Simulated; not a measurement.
GaSb (space group P6_3mc, No. 186): the input geometry of an electronic-structure calculation (not necessarily at equilibrium); the starting structure was generated, so it need not be a known form of this composition.

```
CELL_PARAMETERS angstrom
4.32364 0.00000 0.00000
-2.16182 3.74438 0.00000
0.00000 0.00000 7.11996
ATOMIC_POSITIONS crystal
Ga 0.33333 0.66667 0.99955
Ga 0.66667 0.33333 0.49955
Sb 0.33333 0.66667 0.62545
Sb 0.66667 0.33333 0.12545
```

Bonds are taken as Ga–Sb below 3 Å. Atoms with one bond or none are removed and atoms with two bonds are replaced by edges, until no such atom is left.

What net does this leave?

The result is a uninodal 4-connected, three-periodic net: Ga and Sb are 4-connected nodes. It is the lon net, known from lonsdaleite, wurtzite and tridymite. It is a single net, without interpenetration.

| node | links | point symbol | coordination sequence |
| --- | --- | --- | --- |
| Ga and Sb | 4 | 6⁶ | 4 12 25 44 67 |

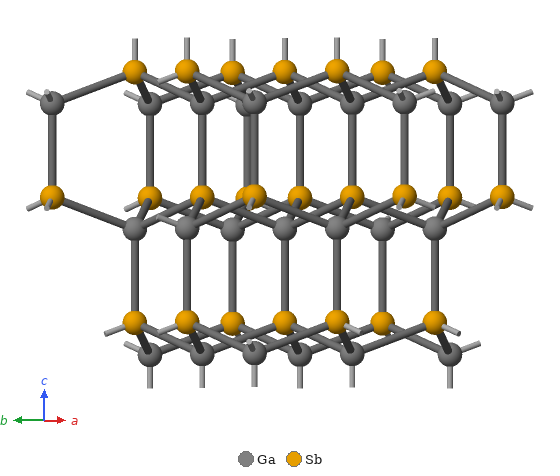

Nodes are coloured by element. Short stubs are edges that leave the cut-out.

Cost: the PBEsol dynamics run behind this (16 atoms in its input) was stopped at its time limit after 7.6 min of wall time on 4 threads of Arm Neoverse N1. The host was shared, so the time is rough. The program was a development build.
